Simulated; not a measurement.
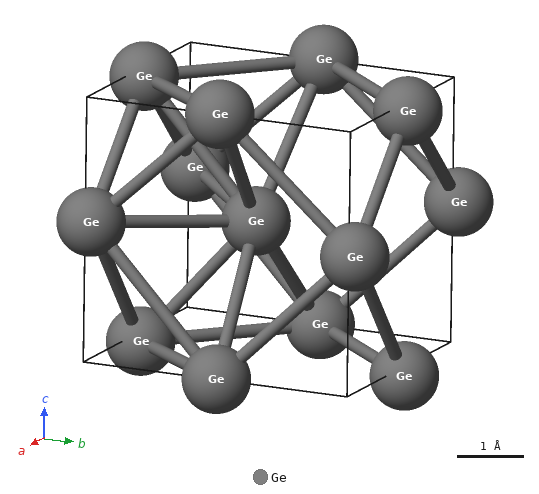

Ball-and-stick representation of a periodic structure, projected slightly off an axis. The parallelepiped is the unit cell. Cell: a = 4.37 Å, b = 4.30 Å, c = 4.11 Å, α = 93.09°, β = 92.08°, γ = 91.25°.

Provenance: a generated cell, made by putting these elements into a known structure type (the compound may or may not exist in this form), with the atoms shaken; not relaxed. It was the input of a calculation with the program.

> Summary of the structure:

The element is germanium. The space group is P1: only translations remain. It is a distorted form of a face-centred cubic structure, space group Fm-3m (No. 225) within 0.60 Å: face-centred cubic (Cu type). The cell holds four atoms.

Method used: DFT, PAW plane waves, PBEsol, spin-orbit. It ran with a cutoff energy of 420 eV, a 4×4×5 k-point grid, Fermi-Dirac smearing of 0.1 eV, no moments seeded, so the run stays non-magnetic, spinor wavefunctions.

> Is it conducting or gapped at this level?

No gap: in this calculation bands cross the Fermi level.

> Are forces and stress small enough to call this relaxed?

No. The largest force is 0.42 eV/Å, on Ge. The pressure is -1.4 GPa. The stress isn't hydrostatic: its largest component is 2.2 GPa in size.

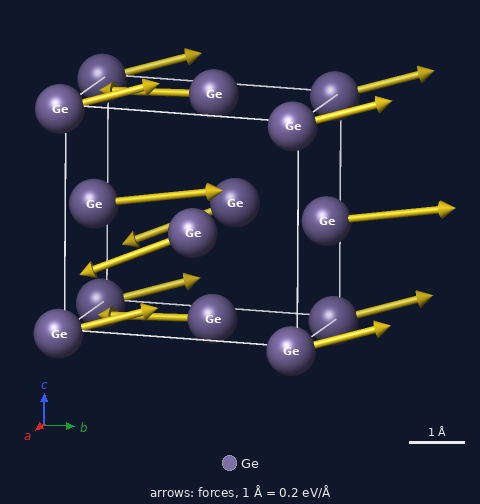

The forces as arrows. The run's cell of 4 atoms is drawn, so axes and origin can differ from the first picture.

The run behind this (4 atoms in its input) needed 79 s of wall time on 2 threads (processor not recorded). The program was a development build.
